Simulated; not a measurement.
# CsI: 9 runs along one coordinate

System: CsI (Pm-3m, 2 atoms in the cell).
Method: DFT PBE, scalar-relativistic, plane waves, PAW, no spin polarisation.

The 9 runs differ only in the geometry, by an even scaling of the cell at fixed fractional positions.

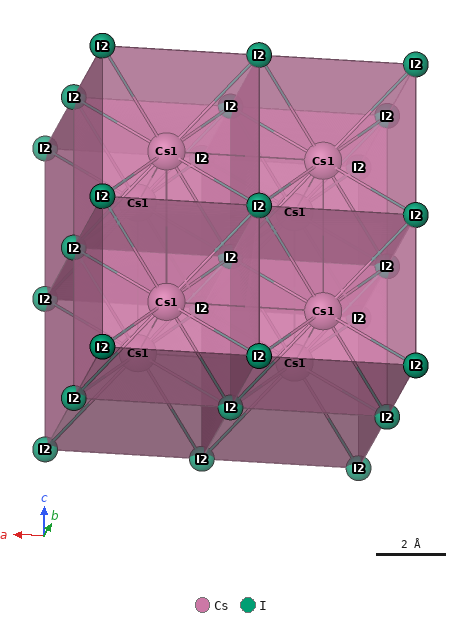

Figure 1. The structure of run 5 (polyhedral view of the cell of the calculation, seen at an oblique angle; polyhedra are completed across the faces of the cell; atoms are numbered from 1 in the order of the input).

**Input of run 5**
```yaml
crystal:
  lattice:
    - [4.6341545561, 0.0, 0.0]
    - [0.0, 4.6341545561, 0.0]
    - [0.0, 0.0, 4.6341545561]
  atoms:
    - { symbol: Cs, position: [0.0, 0.0, 0.0] }
    - { symbol: I, position: [0.5, 0.5, 0.5] }
basis:
  ecutwfc: 420
  ecutrho_ratio: 4
kpoints:
  mp_grid: { grid: [8, 8, 8] }
hamiltonian:
  xc: pbe
scf:
  occupations: { method: gaussian, width: 0.05 }
output:
  forces: true
  stress: true
  eigenvalues: true
```

Command:
```bash
dft run input.yaml --threads 2 --pin off --max-ram 2662MiB --backend cpu --events-out ev --progress --plain --runs-dir out
```

Run 7 differs from it as follows:
```diff
-    - [4.6341545561, 0.0, 0.0]
-    - [0.0, 4.6341545561, 0.0]
-    - [0.0, 0.0, 4.6341545561]
+    - [4.6963653964, 0.0, 0.0]
+    - [0.0, 4.6963653964, 0.0]
+    - [0.0, 0.0, 4.6963653964]
```

**Results, with one run withheld**

| run | volume per atom (Å³) | free energy per atom, from the lowest run given (meV) | pressure (GPa) | gap on the mesh (eV) |
| --- | --- | --- | --- | --- |
| 1 | 47.983 | 5.42 | 0.65 | 3.86 |
| 2 | 48.095 | 4.97 | 0.62 | 3.86 |
| 3 | 48.294 | 4.23 | 0.57 | 3.84 |
| 4 | 48.745 | 2.80 | 0.45 | 3.81 |
| 5 | 49.760 | 0.69 | 0.22 | 3.75 |
| 6 | 50.776 | 0.00 | 0.01 | 3.69 |
| 7 | 51.791 | ? | ? | ? |
| 8 | 54.330 | 6.58 | −0.56 | 3.50 |
| 9 | 55.853 | 12.76 | −0.74 | 3.43 |

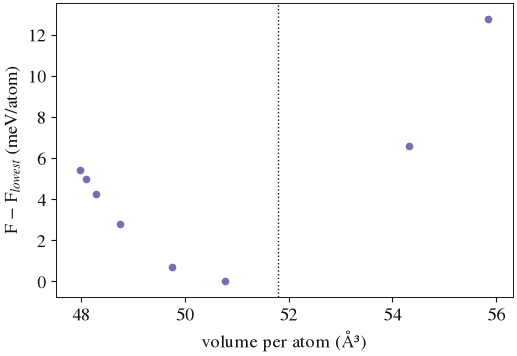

Figure 2. Free energy per atom of the runs given; the dotted line marks run 7.

What should run 7 give?

A cubic polynomial in V^(−2/3) (the Birch–Murnaghan form), fitted to the 8 runs given, misses them by under 0.01 meV per atom. With x = V^(−2/3) − 0.07334 Å⁻², it reads F = 0.12869 + 585.03 x + 6.6875e+05 x² + 4.8038e+06 x³ (meV per atom). At run 7 it gives 0.57 meV per atom, and the run itself gives 0.57. The slope of the fit gives a pressure −dF/dV of −0.18 GPa there, and the run prints −0.18 GPa. The fit has its minimum at 50.805 Å³ per atom, where V d²F/dV² gives 9.87 GPa: the bulk modulus at this level, since symmetry fixes the shape and the positions. The gap on the mesh goes, without turning, from 3.86 eV in run 1 to 3.43 eV in run 9; run 7 has 3.63 eV. These are gaps of this functional on this mesh, which can miss the band edges; they aren't the measured gap.

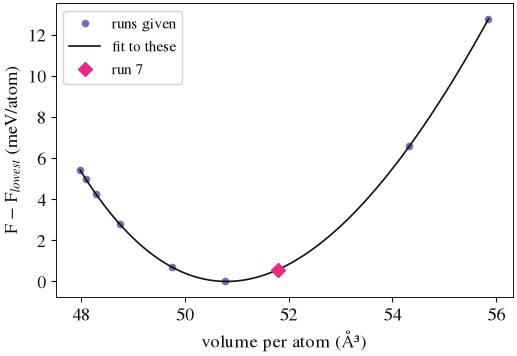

Figure 3. The fit and the withheld run.

**Output, shortened to warnings, some set-up lines, iterations and results (run 7)**
```
Basis set: ecut = 420 eV, 2007 PW (Γ), exchange–correlation on 64×64×64 points (8 copies of the dense FFT grid, shifted against one another)
Symmetry: 48 space group operations
k-points: 35 of 512
Initial density: superposition of atomic densities (neutral atoms: chi_scale 0, normalization atom), corrected by the library's trained network
[...]
SCF iter   1: F=—  HF=-13186.751027 eV  |F-HF|=—  |Δ(HF+E_count)|=         —  Δρ=3.19e-4  dr2=7.06e-5  ethr=1.77e-3  ⟨swp⟩=8.6  Hψ=3468  notcnv=0
SCF iter   2: F=—  HF=-13186.751858 eV  |F-HF|=—  |Δ(HF+E_count)|=   8.31e-4  Δρ=2.01e-4  dr2=3.60e-5  ethr=2.72e-7  ⟨swp⟩=3.1  Hψ=1609  notcnv=0
SCF iter   3: F=—  HF=-13186.752060 eV  |F-HF|=—  |Δ(HF+E_count)|=   2.02e-4  Δρ=7.07e-5  dr2=5.04e-6  ethr=1.39e-7  ⟨swp⟩=2.1  Hψ=842  notcnv=0
SCF iter   4: F=—  HF=-13186.752088 eV  |F-HF|=—  |Δ(HF+E_count)|=   2.75e-5  Δρ=1.15e-5  dr2=1.25e-7  ethr=1.94e-8  ⟨swp⟩=2.0  Hψ=867  notcnv=0
SCF iter   5: F=-13186.752088 eV  HF=-13186.752088 eV  |F-HF|=1.76e-9  |Δ(HF+E_count)|=   2.00e-7  Δρ=3.82e-6  dr2=1.23e-8  ethr=4.80e-10  ⟨swp⟩=2.0  Hψ=1050  notcnv=0
SCF iter   6: F=-13186.752088 eV  HF=-13186.752088 eV  |F-HF|=1.31e-9  |Δ(HF+E_count)|=   2.82e-9  Δρ=8.58e-7  dr2=8.04e-10  ethr=4.73e-11  ⟨swp⟩=3.7  Hψ=2695  notcnv=0
SCF 1 converged in 6 iterations: F = -13186.752088 eV  dr2 = 8.04e-10
SCF converged after 6 iterations
Free energy (F): -13186.752088 eV
Harris-Foulkes:  -13186.752088 eV  (|F-HF|=1.31e-9)
Internal energy: -13186.752088 eV  (E = F + TS)
E sigma→0 (E₀):  -13186.752088 eV
Fermi energy:    5.071378 eV
--- Per-component energies (eV) ---
  E_band       = -452.827143
  E_kinetic    = 330.894768
  E_local      = -2541.541744  (includes V_loc(G=0)·N_el)
  E_nonlocal   = -60.129227
  E_hartree    = 1255.959952
  E_xc         = -302.609245
  E_vxc        = -255.330862  (∫ρ·V_xc dr)
  E_paw        = -9883.715273  (= ΣΔE_a)
  E_vpaw       = -438.640273  (= ΣTr[D̂ρ^β])
  E_aug_tail   = -0.000012  (compensation charges beyond the density's cutoff)
  E_ewald      = -1985.611306
  E_smearing   = -0.000000  (= −TS)
  E_closure    = 0.000000  (closes the sum)
  Σ components = -13186.752088   (vs F -13186.752088, Δ=0.00e0)
--- Forces (eV/Å), atoms counted from 1 ---
  atom   1  Cs    -0.00000000     0.00000000     0.00000000
  atom   2  I      0.00000000    -0.00000000     0.00000000
  max |Σ_I F_I| component: 5.57e-29 eV/Å
--- Stress (GPa, compression-positive) ---
       -0.180788      -0.000000       0.000000
        0.000000      -0.180788      -0.000000
        0.000000       0.000000      -0.180788
  P = ⅓ Tr σ = -0.1808 GPa (-1.808 kbar)
```
